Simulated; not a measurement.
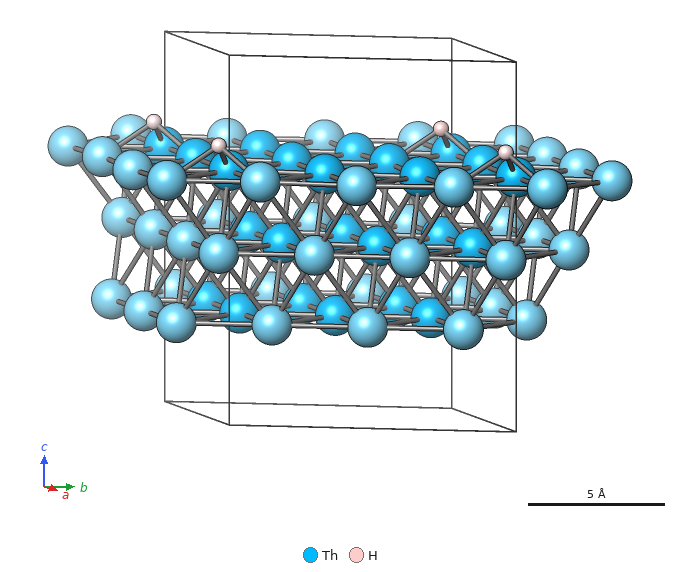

*The starting structure (ball-and-stick view of the cell of the calculation, with the vacuum cut short, seen slightly off an axis; neighbours outside the cell are drawn fainter). An atom can appear more than once, as a periodic image.*

Near neighbours in the periodic cell (some may lie outside the picture): Th has 9 Th at 3.44 to 3.65 Å; Th has 12 Th at 3.44 to 3.61 Å; Th has 1 H at 2.35 Å and 9 Th at 3.47 to 3.67 Å; H has 3 Th at 2.35 Å.

Nudged elastic band of Th18H (part 1 of 3)

The run: nudged elastic band of Th18H (slab, 19 atoms in the cell). Method and program: DFT PBEsol, scalar-relativistic, plane waves, PAW, no spin polarisation.

The input holds or restrains some coordinates. It belongs to a series of runs on one base structure; here: band between the two ends.

## Output
```
Warning: neb: disabling space-group detection — the band's intermediate images generally break the endpoint symmetry, so no spatial operation reduces the k-mesh or symmetrises the density, except that a semilocal band can use its path's symmetry ahead of convergence; time reversal is kept, so that k and −k are solved as one point where they differ and the mesh holds both, and exact exchange and, on two spinor components, a DFT+U term hold to it where the run has them: on two components no moment then forms, and a state that bears one, which a typed moment (crystal.atoms[].spin; refused beside efield: under a hybrid functional) reaches, can lie lower, under hf by electronvolts; crystal.symmetry.detect: false (a key that needs symmetry detection or time reversal refuses this as the deck is read) with time_reversal: false beside it drops time reversal too
Engine: dft, x86_64-unknown-linux-gnu
Pseudopotentials: kind: paw
Pseudopotential: Th, paw, valence charge 12, recommended cutoff 420 eV (normal), Th.paw
Pseudopotential: H, paw, valence charge 1, recommended cutoff 420 eV (normal), H.paw
Functional definition: PBEsol
  exchange = pbesol_x
  correlation = pbesol_c
parallel-image band execution: 4 concurrent image workers
NEB image 0
Crystal: 19 atoms, lattice volume = 1197.854 Å³
Basis set: ecut = 420 eV, 23369 PW (Γ), exchange–correlation on 100×150×240 points (8 copies of the dense FFT grid, shifted against one another)
Bands: 131, of which v1, the nominal top of the filled ones, is band 109 counted from 1 (108 counted from 0)
Symmetry: 1 space group operations
k-points: 4 of 6 (time reversal used)
Non-local potential: Th, projectors of the file, l = 0: 3, l = 1: 2, l = 2: 2, l = 3: 3
Non-local potential: H, projectors of the file, l = 0: 2, l = 1: 1
PAW form: soft (Blöchl's): semilocal exchange-correlation on the pseudo side does not see the compensation charge
PAW frozen core: Th, regenerated for the run's functional, and the local potential with it (the file was generated under x = pbe(κ = 0.804, μ = 0.2195149727645171), c = pbe(β = 0.06672455060314922))
PAW one-centre angular grid: Th, 590 points (default); XC on 64 Gauss nodes
PAW one-centre angular grid: H, 110 points (default); XC on 64 Gauss nodes
Initial density: superposition of atomic densities (neutral atoms: chi_scale 0, normalization atom), corrected by the library's trained network
Initial wavefunctions: pseudopotential atomic-orbital guess
Functional: x = pbesol(κ = 0.804, μ = 0.12345679012345678), c = pbesol(β = 0.046)
SCF iter   1: F=—  HF=-235016.684491 eV  |F-HF|=—  |Δ(HF+E_count)|=         —  Δρ=5.36e-3  dr2=9.51e-1  ethr=1.77e-3  ⟨swp⟩=9.0  Hψ=2891  notcnv=0
preconditioner: auto → LDOS  [metal: Δε(μ)=0.055 eV  Ē_g=11.758 eV  σ=0.050 eV  W_gap=0.47  n_scr=184 (ndim 8)  ℏωp=14.4 eV  f_vac=0.412  D(μ)=38.92/eV (n_scr^D=272)  β→1.0]
SCF iter   2: F=—  HF=-235016.644324 eV  |F-HF|=—  |Δ(HF+E_count)|=   4.02e-2  Δρ=2.57e-3  dr2=3.12e-1  ethr=4.38e-4  ⟨swp⟩=4.5  Hψ=1177  notcnv=0  defer=46
SCF iter   3: F=—  HF=-235016.618283 eV  |F-HF|=—  |Δ(HF+E_count)|=   2.60e-2  Δρ=8.96e-4  dr2=4.77e-2  ethr=1.44e-4  ⟨swp⟩=3.2  Hψ=1045  notcnv=0  defer=46
SCF iter   4: F=—  HF=-235016.614522 eV  |F-HF|=—  |Δ(HF+E_count)|=   3.76e-3  Δρ=2.94e-4  dr2=4.30e-3  ethr=2.20e-5  ⟨swp⟩=2.0  Hψ=718  notcnv=0  defer=46
SCF iter   5: F=—  HF=-235016.614209 eV  |F-HF|=—  |Δ(HF+E_count)|=   3.13e-4  Δρ=8.47e-5  dr2=3.85e-4  ethr=1.98e-6  ⟨swp⟩=3.0  Hψ=867  notcnv=0  defer=46
SCF iter   6: F=—  HF=-235016.614212 eV  |F-HF|=—  |Δ(HF+E_count)|=   2.57e-6  Δρ=3.71e-5  dr2=8.27e-5  ethr=1.77e-7  ⟨swp⟩=2.5  Hψ=829  notcnv=0  defer=46
SCF iter   7: F=—  HF=-235016.614716 eV  |F-HF|=—  |Δ(HF+E_count)|=   5.04e-4  Δρ=1.44e-5  dr2=6.44e-6  ethr=3.81e-8  ⟨swp⟩=2.0  Hψ=720  notcnv=0  defer=46
SCF iter   8: F=—  HF=-235016.614718 eV  |F-HF|=—  |Δ(HF+E_count)|=   1.92e-6  Δρ=5.48e-6  dr2=1.07e-6  ethr=2.97e-9  ⟨swp⟩=3.0  Hψ=882  notcnv=0  defer=46
SCF iter   9: F=—  HF=-235016.614718 eV  |F-HF|=—  |Δ(HF+E_count)|=   7.60e-8  Δρ=2.49e-6  dr2=2.58e-7  ethr=4.94e-10  ⟨swp⟩=2.2  Hψ=783  notcnv=0  defer=46
SCF iter  10: F=-235016.614718 eV  HF=-235016.614718 eV  |F-HF|=1.80e-8  |Δ(HF+E_count)|=   2.01e-8  Δρ=8.28e-7  dr2=2.80e-8  ethr=4.61e-11  ⟨swp⟩=6.0  Hψ=1941  notcnv=0
SCF 1 converged in 10 iterations: F = -235016.614718 eV  dr2 = 2.80e-8
  greatest PAW one-centre occupation: 0.981 electrons in one spin orbital (limit 2), on the Th atom at site 6 (counted from 0), in its partial waves of l = 0
NSCF: frozen V_eff on 4 k-points
NEB image 6
SCF iter   1: F=—  HF=-235016.688270 eV  |F-HF|=—  |Δ(HF+E_count)|=         —  Δρ=5.36e-3  dr2=9.40e-1  ethr=1.77e-3  ⟨swp⟩=9.0  Hψ=2970  notcnv=0
preconditioner: auto → LDOS  [metal: Δε(μ)=0.055 eV  Ē_g=11.758 eV  σ=0.050 eV  W_gap=0.47  n_scr=184 (ndim 8)  ℏωp=14.4 eV  f_vac=0.412  D(μ)=38.87/eV (n_scr^D=272)  β→1.0]
SCF iter   2: F=—  HF=-235016.644029 eV  |F-HF|=—  |Δ(HF+E_count)|=   4.42e-2  Δρ=2.57e-3  dr2=3.04e-1  ethr=4.33e-4  ⟨swp⟩=4.5  Hψ=1176  notcnv=0  defer=46
SCF iter   3: F=—  HF=-235016.618453 eV  |F-HF|=—  |Δ(HF+E_count)|=   2.56e-2  Δρ=8.98e-4  dr2=4.94e-2  ethr=1.40e-4  ⟨swp⟩=3.2  Hψ=1046  notcnv=0  defer=46
SCF iter   4: F=—  HF=-235016.614594 eV  |F-HF|=—  |Δ(HF+E_count)|=   3.86e-3  Δρ=3.02e-4  dr2=4.50e-3  ethr=2.28e-5  ⟨swp⟩=2.2  Hψ=790  notcnv=0  defer=46
SCF iter   5: F=—  HF=-235016.614239 eV  |F-HF|=—  |Δ(HF+E_count)|=   3.55e-4  Δρ=8.54e-5  dr2=4.07e-4  ethr=2.08e-6  ⟨swp⟩=2.5  Hψ=766  notcnv=0  defer=46
SCF iter   6: F=—  HF=-235016.614250 eV  |F-HF|=—  |Δ(HF+E_count)|=   1.02e-5  Δρ=3.78e-5  dr2=8.81e-5  ethr=1.87e-7  ⟨swp⟩=2.2  Hψ=825  notcnv=0  defer=46
SCF iter   7: F=—  HF=-235016.614716 eV  |F-HF|=—  |Δ(HF+E_count)|=   4.66e-4  Δρ=1.47e-5  dr2=6.29e-6  ethr=4.06e-8  ⟨swp⟩=2.2  Hψ=807  notcnv=0  defer=46
SCF iter   8: F=—  HF=-235016.614718 eV  |F-HF|=—  |Δ(HF+E_count)|=   2.02e-6  Δρ=5.32e-6  dr2=9.58e-7  ethr=2.90e-9  ⟨swp⟩=3.2  Hψ=942  notcnv=0  defer=46
SCF iter   9: F=—  HF=-235016.614718 eV  |F-HF|=—  |Δ(HF+E_count)|=   7.37e-8  Δρ=2.37e-6  dr2=2.31e-7  ethr=4.41e-10  ⟨swp⟩=2.2  Hψ=834  notcnv=0  defer=46
SCF iter  10: F=-235016.614718 eV  HF=-235016.614718 eV  |F-HF|=1.54e-8  |Δ(HF+E_count)|=   2.25e-8  Δρ=8.38e-7  dr2=2.37e-8  ethr=4.61e-11  ⟨swp⟩=6.2  Hψ=1929  notcnv=0
SCF 2 converged in 10 iterations: F = -235016.614718 eV  dr2 = 2.37e-8
  greatest PAW one-centre occupation: 0.981 electrons in one spin orbital (limit 2), on the Th atom at site 11 (counted from 0), in its partial waves of l = 0
NSCF: frozen V_eff on 4 k-points
NEB end point (image 0): max|allowed force component| = 1.527e-2 eV/Å (the criterion of neb.relax_end_points is 1.000e-2)
NEB end point (image 6): max|allowed force component| = 1.526e-2 eV/Å (the criterion of neb.relax_end_points is 1.000e-2)
NEB image 1
SCF iter   1: F=—  HF=-235016.299198 eV  |F-HF|=—  |Δ(HF+E_count)|=         —  Δρ=5.45e-3  dr2=1.10e0  ethr=1.77e-3  ⟨swp⟩=8.8  Hψ=3025  notcnv=0
preconditioner: auto → LDOS  [insulator: Δε(μ)=0.071 eV  Ē_g=11.746 eV  σ=0.050 eV  W_gap=0.55  n_scr=184 (ndim 8)  ℏωp=14.4 eV  f_vac=0.412  D(μ)=34.53/eV (n_scr^D=250)  ε∞_Penn≈2.5  β→1.0]
SCF iter   2: F=—  HF=-235016.249114 eV  |F-HF|=—  |Δ(HF+E_count)|=   5.01e-2  Δρ=2.61e-3  dr2=3.35e-1  ethr=5.05e-4  ⟨swp⟩=4.5  Hψ=1118  notcnv=0  defer=49
[...]
  greatest PAW one-centre occupation: 0.981 electrons in one spin orbital (limit 2), on the Th atom at site 7 (counted from 0), in its partial waves of l = 0
NEB image 2
preconditioner: auto → LDOS  [metal: Δε(μ)=0.034 eV  Ē_g=11.705 eV  σ=0.050 eV  W_gap=0.36  n_scr=184 (ndim 8)  ℏωp=14.4 eV  f_vac=0.412  D(μ)=29.93/eV (n_scr^D=198)  β→1.0]
  greatest PAW one-centre occupation: 0.982 electrons in one spin orbital (limit 2), on the Th atom at site 7 (counted from 0), in its partial waves of l = 0
NEB image 3
preconditioner: auto → LDOS  [metal: Δε(μ)=0.053 eV  Ē_g=11.733 eV  σ=0.050 eV  W_gap=0.44  n_scr=184 (ndim 8)  ℏωp=14.4 eV  f_vac=0.412  D(μ)=31.03/eV (n_scr^D=218)  β→1.0]
  greatest PAW one-centre occupation: 0.981 electrons in one spin orbital (limit 2), on the Th atom at site 8 (counted from 0), in its partial waves of l = 0
NEB image 4
preconditioner: auto → LDOS  [metal: Δε(μ)=0.057 eV  Ē_g=11.736 eV  σ=0.050 eV  W_gap=0.48  n_scr=184 (ndim 8)  ℏωp=14.4 eV  f_vac=0.412  D(μ)=33.14/eV (n_scr^D=226)  β→1.0]
  greatest PAW one-centre occupation: 0.982 electrons in one spin orbital (limit 2), on the Th atom at site 9 (counted from 0), in its partial waves of l = 0
NEB image 5
preconditioner: auto → LDOS  [insulator: Δε(μ)=0.072 eV  Ē_g=11.746 eV  σ=0.050 eV  W_gap=0.59  n_scr=184 (ndim 8)  ℏωp=14.4 eV  f_vac=0.412  D(μ)=35.32/eV (n_scr^D=262)  ε∞_Penn≈2.5  β→1.0]
NEB iter   1: max|band force component| = 1.214e0 eV/Å  barrier→ = 1.0502 eV  barrier← = 1.0502 eV  Δτ_max = 0.2000 Å  (70 SCF iters)
NEB image 1
Initial density: handed on by an earlier stage of this run
Initial wavefunctions: those handed on with the density
preconditioner: auto → LDOS  [metal: Δε(μ)=0.016 eV  Ē_g=11.721 eV  σ=0.050 eV  W_gap=0.17  n_scr=184 (ndim 8)  ℏωp=14.4 eV  f_vac=0.413  D(μ)=37.20/eV (n_scr^D=268)  β→1.0]
NEB image 2
preconditioner: auto → LDOS  [metal: Δε(μ)=0.048 eV  Ē_g=11.729 eV  σ=0.050 eV  W_gap=0.43  n_scr=184 (ndim 8)  ℏωp=14.4 eV  f_vac=0.413  D(μ)=33.87/eV (n_scr^D=230)  β→1.0]
NEB image 3
preconditioner: auto → LDOS  [insulator: Δε(μ)=0.079 eV  Ē_g=11.725 eV  σ=0.050 eV  W_gap=0.65  n_scr=184 (ndim 8)  ℏωp=14.4 eV  f_vac=0.412  D(μ)=32.29/eV (n_scr^D=218)  ε∞_Penn≈2.5  β→1.0]
  greatest PAW one-centre occupation: 0.981 electrons in one spin orbital (limit 2), on the Th atom at site 9 (counted from 0), in its partial waves of l = 0
NEB image 4
preconditioner: auto → LDOS  [insulator: Δε(μ)=0.080 eV  Ē_g=11.729 eV  σ=0.050 eV  W_gap=0.62  n_scr=184 (ndim 8)  ℏωp=14.4 eV  f_vac=0.413  D(μ)=32.54/eV (n_scr^D=226)  ε∞_Penn≈2.5  β→1.0]
NEB image 5
preconditioner: auto → LDOS  [insulator: Δε(μ)=0.070 eV  Ē_g=11.739 eV  σ=0.050 eV  W_gap=0.60  n_scr=184 (ndim 8)  ℏωp=14.4 eV  f_vac=0.413  D(μ)=35.58/eV (n_scr^D=262)  ε∞_Penn≈2.5  β→1.0]
NEB iter   2: max|band force component| = 7.006e-1 eV/Å  barrier→ = 0.7324 eV  barrier← = 0.7324 eV  Δτ_max = 0.2000 Å  (50 SCF iters)
[... from here on the SCF iterations and repeated set-up lines of each step are left out, up to the last step ...]
NEB image 1
NEB image 2
NEB image 3
NEB image 4
NEB image 5
NEB iter   3: max|band force component| = 5.847e-1 eV/Å  barrier→ = 0.5171 eV  barrier← = 0.5171 eV  Δτ_max = 0.2000 Å  (46 SCF iters)
NEB image 1
NEB image 2
NEB image 3
NEB image 4
NEB image 5
NEB iter   4: max|band force component| = 3.065e-1 eV/Å  barrier→ = 0.4182 eV  barrier← = 0.4182 eV  CI = image 4  Δτ_max = 0.2000 Å  (43 SCF iters)
NEB image 1
NEB image 2
NEB image 3
NEB image 4
NEB image 5
NEB iter   5: max|band force component| = 2.470e-1 eV/Å  barrier→ = 0.3853 eV  barrier← = 0.3853 eV  CI = image 4  Δτ_max = 0.2000 Å  (43 SCF iters)
NEB image 1
NEB image 2
NEB image 3
NEB image 4
NEB image 5
NEB iter   6: max|band force component| = 1.450e-1 eV/Å  barrier→ = 0.3803 eV  barrier← = 0.3803 eV  CI = image 4  Δτ_max = 0.1897 Å  (42 SCF iters)
NEB image 1
NEB image 2
NEB image 3
NEB image 4
NEB image 5
NEB iter   7: max|band force component| = 1.282e-1 eV/Å  barrier→ = 0.3760 eV  barrier← = 0.3760 eV  CI = image 4  Δτ_max = 0.0669 Å  (39 SCF iters)
NEB image 1
NEB image 2
NEB image 3
NEB image 4
NEB image 5
NEB iter   8: max|band force component| = 5.998e-2 eV/Å  barrier→ = 0.3732 eV  barrier← = 0.3732 eV  CI = image 4  Δτ_max = 0.0722 Å  (38 SCF iters)
NEB image 1
NEB image 2
NEB image 3
NEB image 4
NEB image 5
NEB iter   9: max|band force component| = 9.166e-2 eV/Å  barrier→ = 0.3731 eV  barrier← = 0.3731 eV  CI = image 4  Δτ_max = 0.0213 Å  (36 SCF iters)
NEB image 1
preconditioner: auto → LDOS  [metal: Δε(μ)=0.016 eV  Ē_g=11.711 eV  σ=0.050 eV  W_gap=0.17  n_scr=184 (ndim 8)  ℏωp=14.4 eV  f_vac=0.415  D(μ)=32.92/eV (n_scr^D=226)  β→1.0]
NEB image 2
preconditioner: auto → LDOS  [insulator: Δε(μ)=0.071 eV  Ē_g=11.744 eV  σ=0.050 eV  W_gap=0.56  n_scr=184 (ndim 8)  ℏωp=14.4 eV  f_vac=0.415  D(μ)=29.22/eV (n_scr^D=196)  ε∞_Penn≈2.5  β→1.0]
NEB image 3
preconditioner: auto → LDOS  [metal: Δε(μ)=0.024 eV  Ē_g=11.715 eV  σ=0.050 eV  W_gap=0.26  n_scr=184 (ndim 8)  ℏωp=14.4 eV  f_vac=0.415  D(μ)=31.85/eV (n_scr^D=218)  β→1.0]
NEB image 4
preconditioner: auto → LDOS  [metal: Δε(μ)=0.064 eV  Ē_g=11.741 eV  σ=0.050 eV  W_gap=0.48  n_scr=184 (ndim 8)  ℏωp=14.4 eV  f_vac=0.415  D(μ)=28.33/eV (n_scr^D=184)  β→1.0]
NEB image 5
preconditioner: auto → LDOS  [insulator: Δε(μ)=0.067 eV  Ē_g=11.744 eV  σ=0.050 eV  W_gap=0.57  n_scr=184 (ndim 8)  ℏωp=14.4 eV  f_vac=0.415  D(μ)=34.33/eV (n_scr^D=238)  ε∞_Penn≈2.5  β→1.0]
NEB image 1
NSCF: frozen V_eff on 4 k-points
NEB image 2
NSCF: frozen V_eff on 4 k-points
NEB image 3
NSCF: frozen V_eff on 4 k-points
NEB image 5
NSCF: frozen V_eff on 4 k-points
NEB image 4
NSCF: frozen V_eff on 4 k-points
the band table was solved once a step of the walk had ended and its energy, with any forces and stress, was formed, with the checks that follow a solve (3275 applications of the Hamiltonian). They found nothing against the state; the energy, forces and stress were not computed again (output.eigenvalues in the input reference)
```

Time and hardware: the PBEsol path search behind this (19 atoms in its input) needed 15 min of wall time on 4 threads of Intel Xeon 6975P-C (Granite Rapids), with a peak memory of 6.4 GiB. Launch command: `dft run input.yaml --threads 4 --pin off --max-ram 10240MiB --backend cpu --events-out ev --progress --plain --runs-dir out`. The host was shared, so the time is rough. The program was a development build.
